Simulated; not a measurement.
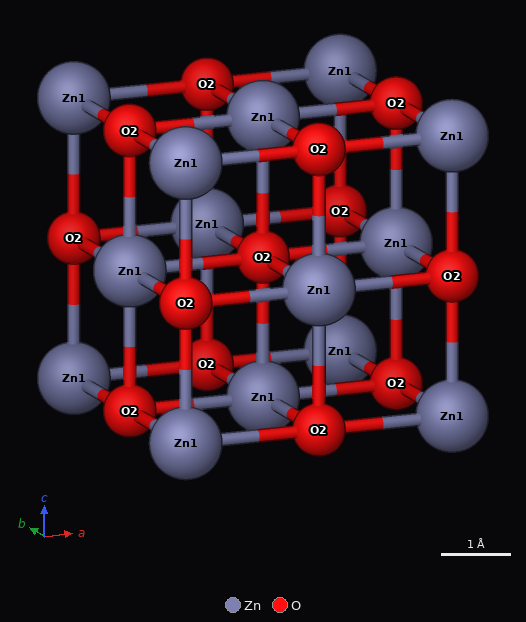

Fig. 1: The structure as given in the input (ball-and-stick view of the cell 4 times as large as that of the calculation, set on its symmetry axes, seen slightly off an axis; atoms are numbered from 1 in the order of the input). Near neighbours in the crystal (not all of them lie inside the picture): Zn has 6 O at 2.10 Å; O has 6 Zn at 2.10 Å.

# Single-point calculation of ZnO

System: ZnO (Fm-3m, 2 atoms in the cell).
Method: DFT PBE, scalar-relativistic, plane waves, PAW, no spin polarisation.

The structure was made by a generator, so it may or may not be a known phase. Figures and captions count atoms from 1; the log counts them from 0 in places.

**Output**
```
Engine: dft, aarch64-unknown-linux-gnu
Pseudopotentials: kind: paw
Pseudopotential: Zn, paw, valence charge 12, recommended cutoff 420 eV (normal), Zn.paw
Pseudopotential: O, paw, valence charge 6, recommended cutoff 420 eV (normal), O.paw
Functional definition: PBE
  parameter kappa = 0.804
  parameter beta = 0.06672455060314922
  exchange = pbe_x(kappa = kappa, mu = beta*pi^2/3)
  correlation = pbe_c(beta = beta)
Crystal: 2 atoms, lattice volume = 18.466 Å³
Basis set: ecut = 420 eV, 339 PW (Γ), exchange–correlation on 40×40×40 points (8 copies of the dense FFT grid, shifted against one another)
Bands: 13, of which v1, the nominal top of the filled ones, is band 9 counted from 1 (8 counted from 0)
Symmetry: 48 space group operations
Space group: Fm-3m (ITA 225), of the structure as read, at distance tolerance 2.6e-5 Å
k-points: 72 of 1728
Non-local potential: Zn, projectors of the file, l = 0: 2, l = 1: 2, l = 2: 3, l = 3: 1
Non-local potential: O, projectors of the file, l = 0: 2, l = 1: 2, l = 2: 1
PAW form: soft (Blöchl's): semilocal exchange-correlation on the pseudo side does not see the compensation charge
PAW one-centre angular grid: Zn, 590 points (default); XC on 64 Gauss nodes
PAW one-centre angular grid: O, 110 points (default); XC on 64 Gauss nodes
Initial density: superposition of atomic densities (neutral atoms: chi_scale 0, normalization atom), corrected by the library's trained network
Initial wavefunctions: pseudopotential atomic-orbital guess
Functional: x = pbe(κ = 0.804, μ = 0.2195149727645171), c = pbe(β = 0.06672455060314922)
SCF iter   1: F=—  HF=-3886.439552 eV  |F-HF|=—  |Δ(HF+E_count)|=         —  Δρ=1.85e-3  dr2=2.60e-4  ethr=1.77e-3  ⟨swp⟩=5.2  Hψ=5106  notcnv=0
preconditioner: auto → none  [insulator: Δε(μ)=1.200 eV  Ē_g=16.527 eV  σ=0.020 eV  W_gap=1.00  n_scr=8 (ndim 8)  ℏωp=36.7 eV  f_vac=0.000  D(μ)=0.00/eV (n_scr^D=0)  ε∞_Penn≈5.9]
SCF iter   2: F=—  HF=-3886.439901 eV  |F-HF|=—  |Δ(HF+E_count)|=   3.49e-4  Δρ=5.15e-4  dr2=1.52e-5  ethr=1.44e-6  ⟨swp⟩=2.2  Hψ=2405  notcnv=0
SCF iter   3: F=—  HF=-3886.439902 eV  |F-HF|=—  |Δ(HF+E_count)|=   1.72e-6  Δρ=3.57e-4  dr2=7.89e-6  ethr=8.45e-8  ⟨swp⟩=2.1  Hψ=1548  notcnv=0
SCF iter   4: F=—  HF=-3886.439945 eV  |F-HF|=—  |Δ(HF+E_count)|=   4.29e-5  Δρ=7.85e-5  dr2=9.27e-7  ethr=4.39e-8  ⟨swp⟩=2.0  Hψ=1571  notcnv=0
SCF iter   5: F=—  HF=-3886.439945 eV  |F-HF|=—  |Δ(HF+E_count)|=   3.06e-7  Δρ=2.72e-5  dr2=1.32e-7  ethr=5.15e-9  ⟨swp⟩=2.0  Hψ=1508  notcnv=0
SCF iter   6: F=-3886.439945 eV  HF=-3886.439945 eV  |F-HF|=8.12e-9  |Δ(HF+E_count)|=   4.86e-8  Δρ=8.14e-6  dr2=1.02e-8  ethr=5.56e-10  ⟨swp⟩=7.0  Hψ=4894  notcnv=0
SCF 1 converged in 6 iterations: F = -3886.439945 eV  dr2 = 1.02e-8
  greatest PAW one-centre occupation: 0.993 electrons in one spin orbital (limit 2), on the Zn atom at site 0 (counted from 0), in its partial waves of l = 2
```

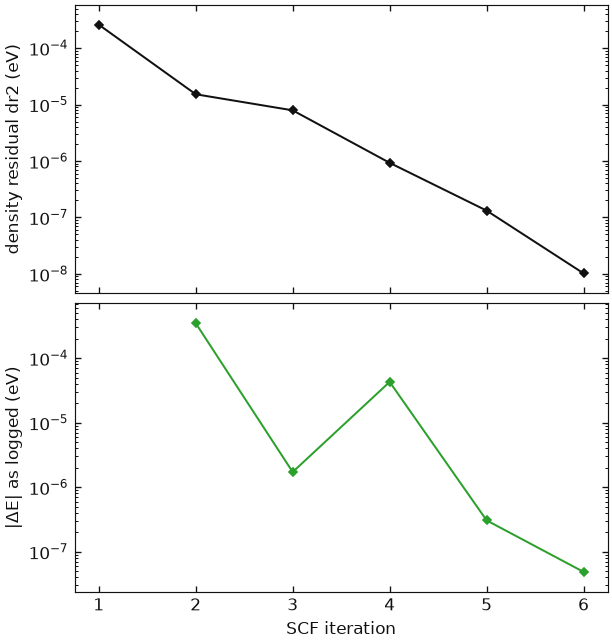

Fig. 2: Convergence of the self-consistent field: density residual dr2 and size of the energy change against the SCF iteration. The residual falls at every step.

```
SCF converged after 6 iterations
Free energy (F): -3886.439945 eV
Harris-Foulkes:  -3886.439945 eV  (|F-HF|=8.12e-9)
Internal energy: -3886.439945 eV  (E = F + TS)
E sigma→0 (E₀):  -3886.439945 eV
Fermi energy:    11.731833 eV
--- Per-component energies (eV) ---
  E_band       = 96.889661
  E_kinetic    = 308.726843
  E_local      = -1660.899142  (includes V_loc(G=0)·N_el)
  E_nonlocal   = 670.269427
  E_hartree    = 684.403262
  E_xc         = -210.816246
  E_vxc        = -146.195839  (∫ρ·V_xc dr)
  E_paw        = -1992.686948  (= ΣΔE_a)
  E_vpaw       = -443.819824  (= ΣTr[D̂ρ^β])
  E_aug_tail   = 0.001967  (compensation charges beyond the density's cutoff)
  E_ewald      = -1685.439108
  E_smearing   = -0.000000  (= −TS)
  E_closure    = 0.000000  (closes the sum)
  Σ components = -3886.439945   (vs F -3886.439945, Δ=0.00e0)
--- Forces (eV/Å), atoms counted from 1 ---
  atom   1  Zn    -0.00000000     0.00000000    -0.00000000
  atom   2  O      0.00000000    -0.00000000    -0.00000000
  max |Σ_I F_I| component: 1.72e-29 eV/Å
--- Stress (GPa, compression-positive) ---
       19.348705       0.000000      -0.000000
       -0.000000      19.348705      -0.000000
       -0.000000       0.000000      19.348705
  P = ⅓ Tr σ = 19.3487 GPa (193.487 kbar)
--- Band table (eV; the first three rows and the last of 72) ---
  k-point 0: bands = ["-8.0187", "6.1224", "6.1224", "6.1224", "6.3634", "6.3634", "9.5254", "9.5254", "9.5254", "12.3289", "29.3915", "29.3915", "29.3915"]
  k-point 1: bands = ["-7.9333", "6.0561", "6.1157", "6.1157", "6.2752", "6.2752", "8.9230", "9.6653", "9.6653", "13.0046", "26.9822", "28.9896", "28.9896"]
  k-point 2: bands = ["-7.6902", "5.7578", "5.8972", "5.8972", "6.2766", "6.2766", "8.0021", "10.0073", "10.0073", "14.2310", "24.6811", "27.7917", "27.7917"]
  k-point 71: bands = ["-6.2468", "5.1819", "5.1978", "5.1978", "6.7320", "6.9872", "7.5155", "7.5155", "8.9155", "18.4131", "21.8950", "21.8950", "23.6748"]
```

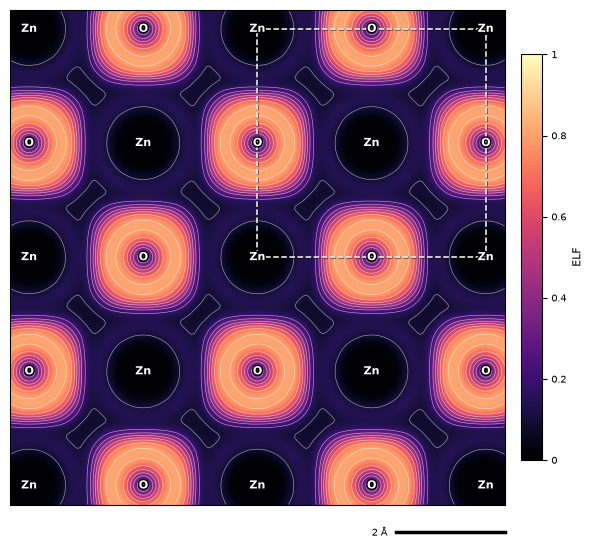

Fig. 3: ELF on the (010) plane of the conventional cell. The plane passes through Zn and O nuclei. Zn–O (2.10 Å): the ELF is about 0.20 at the midpoint. In a PAW calculation such maps are meaningful between the atoms, not at the nuclei.

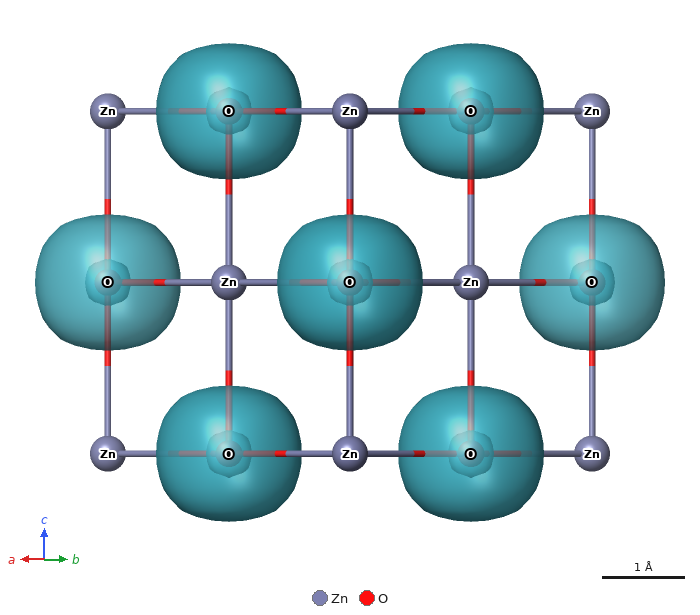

Fig. 4: Isosurface of the ELF at 0.6 (cyan), seen along [110]. Core shells and regions of very low density are left out. Sticks mark near contacts. The outline is the cell set on symmetry axes. Profiles from the grid: Zn–O (2.10 Å): the ELF is about 0.20 at the midpoint.

The run was set up as follows.

**Input file**
```yaml
crystal:
  lattice:
    - [0.0, 2.0978634485, 2.0978634485]
    - [2.0978634485, 0.0, 2.0978634485]
    - [2.0978634485, 2.0978634485, 0.0]
  atoms:
    - { symbol: Zn, position: [0.0, 0.0, 0.0] }
    - { symbol: O, position: [0.5, 0.5, 0.5] }
basis:
  ecutwfc: 420
kpoints:
  mp_grid: { grid: [12, 12, 12] }
hamiltonian:
  xc: pbe
scf:
  occupations: { method: gaussian, width: 0.02 }
output:
  forces: true
  stress: true
  eigenvalues: true
  write_density: true
  write_potential: true
  elf: true
  volumetric_format: npy
```

Launched with:
```bash
dft run input.yaml --threads 1 --pin off --max-ram 2560MiB --backend cpu --events-out ev --progress --plain --runs-dir out
```

**Summary**

```json
{"quantity": "outcome", "value": "converged"}
{"quantity": "space group (tolerance 0.01 Å)", "value": "Fm-3m (225)"}
{"quantity": "electrons treated", "value": "18"}
{"quantity": "free energy", "value": "−3886.4399 eV"}
{"quantity": "Fermi energy", "value": "11.732 eV"}
{"quantity": "gap on the k-point mesh", "value": "1.19 eV"}
{"quantity": "pressure", "value": "19.35 GPa"}
{"quantity": "largest force (length of the vector)", "value": "under 0.001 eV/Å"}
{"quantity": "hardware", "value": "1 thread of Arm Neoverse V2, 24 GiB of memory available, shared host"}
{"quantity": "wall time", "value": "1.4 s"}
{"quantity": "peak memory", "value": "0.28 GiB"}
```

**Notes**

The cell is under a pressure of 19.3 GPa at this level, so it is not at its volume of zero pressure.
